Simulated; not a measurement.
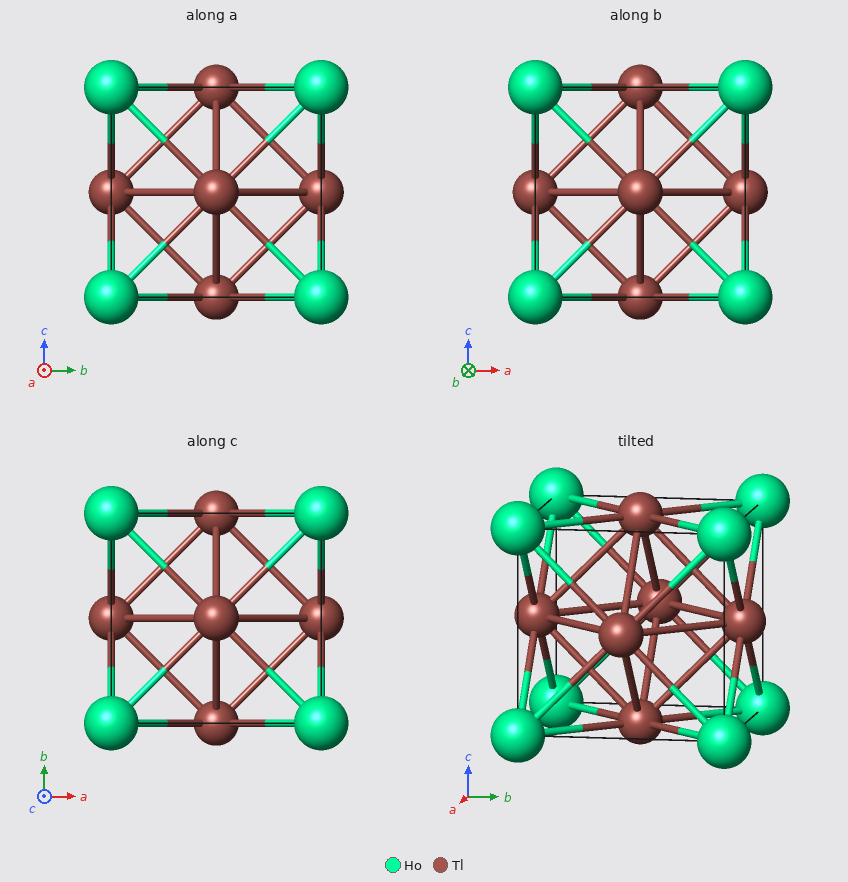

View along the a axis, along the b axis, along the c axis and slightly off an axis, drawn as a ball-and-stick model. The frame is the conventional unit cell; atoms at its boundary are shown with their periodic copies.

Lattice parameters: a = 4.712 Å, b = 4.712 Å, c = 4.712 Å, α = 90.00°, β = 90.00°, γ = 90.00°.

> Record the structure as a table of Wyckoff sites.

Space group Pm-3m (No. 221).
```tsv
atom	site	x	y	z
Ho	1a	0.0000	0.0000	0.0000
Tl	3c	0.0000	0.5000	0.5000
```

The geometry is that of a generated cell, made by putting these elements into a known structure type (the compound may or may not exist in this form), without relaxation. It went into a calculation with the program.

The run behind this (4 atoms in its input) took 2.1 min of wall time on one thread (processor not recorded). The program was a development build.
